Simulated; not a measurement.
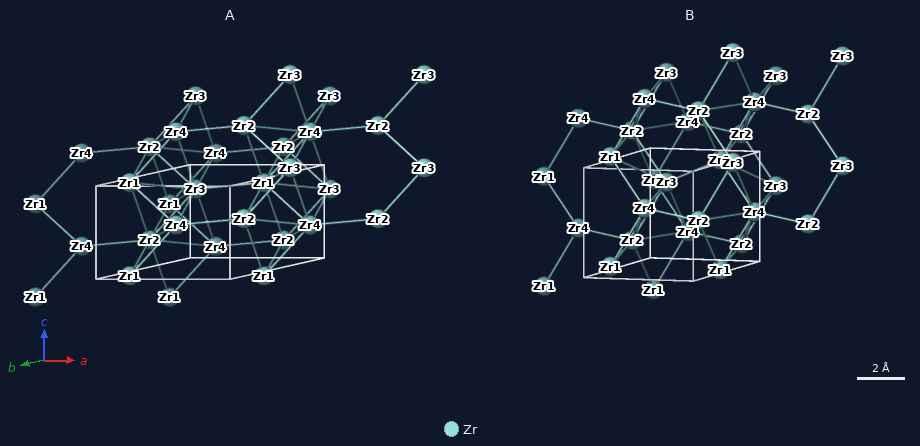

Two geometries of crystalline Zr (built on the alpha-gallium_64 type) (coarse preliminary run), drawn at one scale. One is the start of a relaxation, the other its converged end. A ball-and-stick model of the cell of the calculation, repeated 2 × 2 × 2 with one cell outlined, seen from a free direction.

Level of theory: DFT r2SCAN, scalar-relativistic, plane waves, PAW. Set-up: plane-wave cutoff 500 eV; k-point mesh 4 × 4 × 4; occupations gaussian; smearing width 0.1 eV; no spin polarisation; cell and atoms relaxed; force threshold 0.04 eV/Å; at most 70 steps.

### Which one is relaxed?

Structure A is the relaxed one. Case: alpha-gallium type (Cmce, No. 64). The energy falls by 3.876 eV per cell of the calculation in 9 accepted moves (11 points after the start). The largest force component goes from 0.19 to 0.00053 eV/Å. The pressure goes from 5.00 to 0.01 GPa. At 2 points the geometry stayed and the basis and grid were re-selected for the new cell (energy shift of 12.2 meV per cell of the calculation at most each time). The largest moves relative to the cell, 0.33 Å, are those of Zr1, Zr2, Zr3 and Zr4. Zr2 goes roughly along +c. Cell: a = b 4.808 → 5.822 Å (+21.1 %), c 4.893 → 4.152 Å (−15.2 %), γ 118.9° → 134.5°. Volume +1.3 %. Near-neighbour distances that change, for instance: Zr1–Zr2 4.038 → 3.061 Å, Zr1–Zr3 2.640 → 3.199 Å, Zr1–Zr3 (another image) 3.028 → 3.126 Å, Zr1–Zr2 (another image) 2.964 → 3.061 Å. New near contacts form: Zr1–Zr2 (4.04 → 3.06 Å), Zr3–Zr4 (4.04 → 3.06 Å). The space group (tolerance 0.01 Å) goes from Cmce (No. 64) to Fmmm (No. 69).

The r2SCAN cell relaxation behind this (4 atoms in its input) took 2.2 min of wall time on one thread (processor not recorded). The program was a development build.
